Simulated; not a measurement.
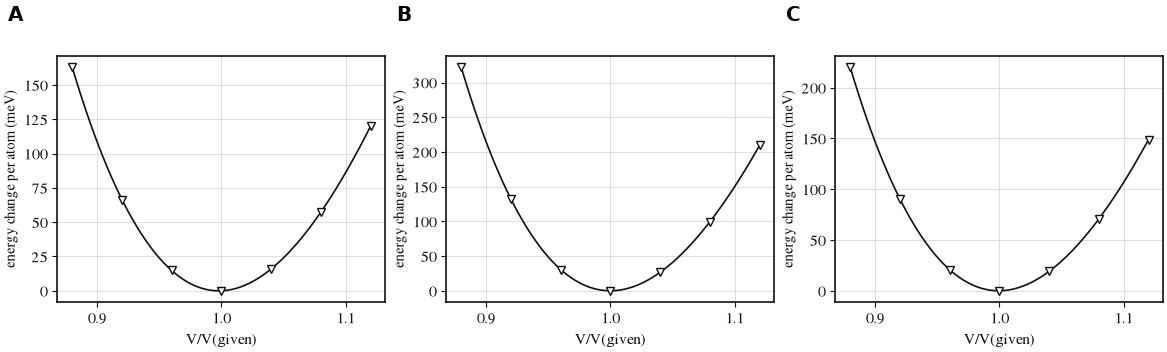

Each panel shows the energy change per atom against V/V(given) for one of these solids: Mo, P6/mmm (No. 191), 15.9 Å³/atom; Nb, P6_3/mmc (No. 194), 18.6 Å³/atom; Re, P6_3/mmc (No. 194), 14.7 Å³/atom.

Computed with an electronic-structure code: plane-wave DFT, scalar-relativistic PAW made under PBE with cores redone for the functional, no dispersion; the given relaxed cell is scaled uniformly, energy at zero smearing counts from the unscaled cell, pressure at the given Fermi-Dirac smearing is positive in compression. Level: r2SCAN, no spin polarisation.

**Match the panels to the solids.**

A is Nb (energy change per atom from 0 meV to 163 meV, V0 18.55 Å³/atom, B0 166 GPa); B is Re (energy change per atom from 0 meV to 322 meV, V0 14.69 Å³/atom, B0 388 GPa); C is Mo (energy change per atom from 0 meV to 220 meV, V0 15.93 Å³/atom, B0 250 GPa).

Timing: 21 timed runs behind this (r2SCAN equation of state; inputs of 2 to 4 atoms) took 11 to 29 s of wall time each (median 20 s), on one thread of Intel Xeon Platinum 8259CL (Skylake/Cascade Lake). The hosts were shared, so the times are rough. The program was a development build.
